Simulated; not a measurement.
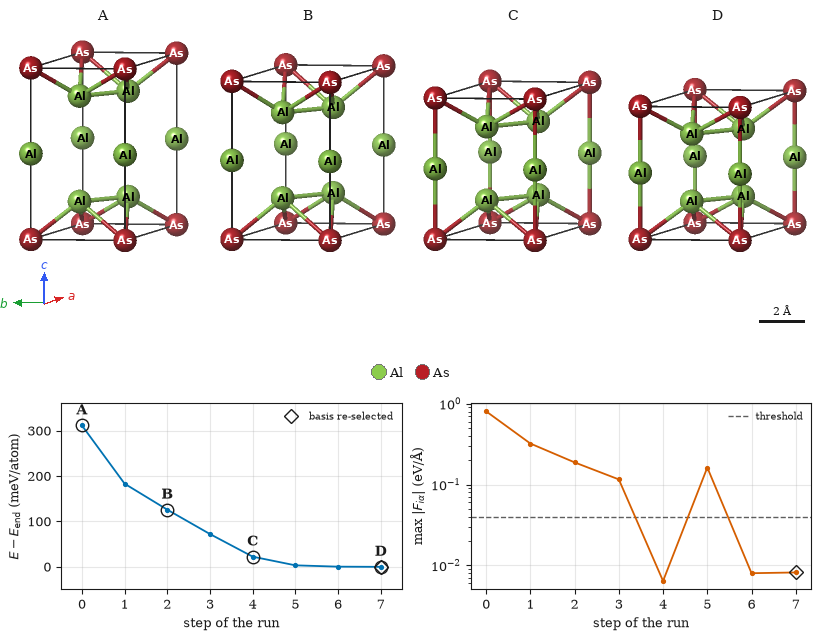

Frames of a relaxation of a crystal of Al5As (a generated structure, set up in P6/mmm) (coarse preliminary run), marked on the history of the run. The picture is a ball-and-stick view of the cell of the calculation, seen from a free direction.

Theory: DFT PBE, scalar-relativistic, plane waves, PAW.

Input file:
```yaml
crystal:
  lattice:
    - [4.25557636, 0.0, 0.0]
    - [-2.12778818, 3.68543723, 0.0]
    - [0.0, 0.0, 7.90457062]
  atoms:
    - { symbol: Al, position: [0.33333333, 0.66666667, 0.19244138] }
    - { symbol: Al, position: [0.33333333, 0.66666667, 0.80755862] }
    - { symbol: Al, position: [0.66666667, 0.33333333, 0.80755862] }
    - { symbol: Al, position: [0.66666667, 0.33333333, 0.19244138] }
    - { symbol: Al, position: [0.0, 0.0, 0.5] }
    - { symbol: As, position: [0.0, 0.0, 0.0] }
basis:
  ecutwfc: 420
kpoints:
  mp_grid: { grid: [6, 6, 2] }
hamiltonian:
  xc: pbe
scf:
  occupations: { method: gaussian, width: 0.1 }
  lower_state_search: "off"
output:
  forces: true
  stress: true
  eigenvalues: true
relax:
  adjacent_minimum: "off"
  f_tol: 0.04
  max_steps: 70
  cell: { stress_tol: 0.4 }
```

Launched with:
```bash
dft run input.yaml --threads 1 --pin off --max-ram 2560MiB --backend cpu --events-out ev --progress --plain --runs-dir out
```

### Describe the path.

The largest moves relative to the cell, 0.33 Å, are those of Al1, Al2, Al3 and Al4. Al2 goes along −c. As stays in place. The volume changes by −12.7 %, with a = b 4.256 → 4.514 Å (+6.1 %), c 7.905 → 6.131 Å (−22.4 %). Some distances before and after: Al5–As6 3.952 → 3.066 Å, Al1–Al4 2.457 → 2.606 Å, Al1–As6 2.890 → 3.011 Å, Al1–Al2 3.042 → 3.014 Å. The space group stays P6/mmm (No. 191). Over 6 accepted moves (7 points after the start) the energy falls by 312 meV per atom. The largest force component goes from 0.81 to 0.0082 eV/Å. The pressure goes from 5.13 to 0.03 GPa. The SCF was repeated once at an unchanged geometry on a basis and grid sized afresh for the cell, which shifted the energy by 0.4 meV per atom at most. Cost: 18 s on 1 thread of Intel(R) Xeon(R) CPU @ 2.80GHz (Skylake/Cascade Lake) (shared host), peak memory 0.44 GiB. Energy changes below include the shifts from bases selected anew. From step 0 to 2: Al atoms move most (0.27 Å), energy −186 meV per atom. From step 2 to 4: Al atoms move most (0.07 Å), volume −7.4 %, energy −104 meV per atom. From step 4 to 7: Al atoms move most (0.04 Å), volume −5.8 %, energy −22.5 meV per atom.

```csv
step,"E − E(0), meV/atom","largest force component, eV/Å","pressure, GPa","volume, Å³/atom",note
0,0.00,0.8053,5.13,20.662,
1,-128.41,0.3219,-0.68,21.334,
2,-185.66,0.1881,-1.37,20.674,
3,-239.39,0.1158,-1.61,19.887,
4,-289.22,0.0064,-1.74,19.142,
5,-308.34,0.1626,-0.55,18.192,
6,-311.25,0.0080,0.01,18.034,
7,-311.68,0.0082,0.03,18.034,"same geometry, new basis"
```

Limits of the set-up: the k-point mesh may be coarse for a cell with partly filled bands.
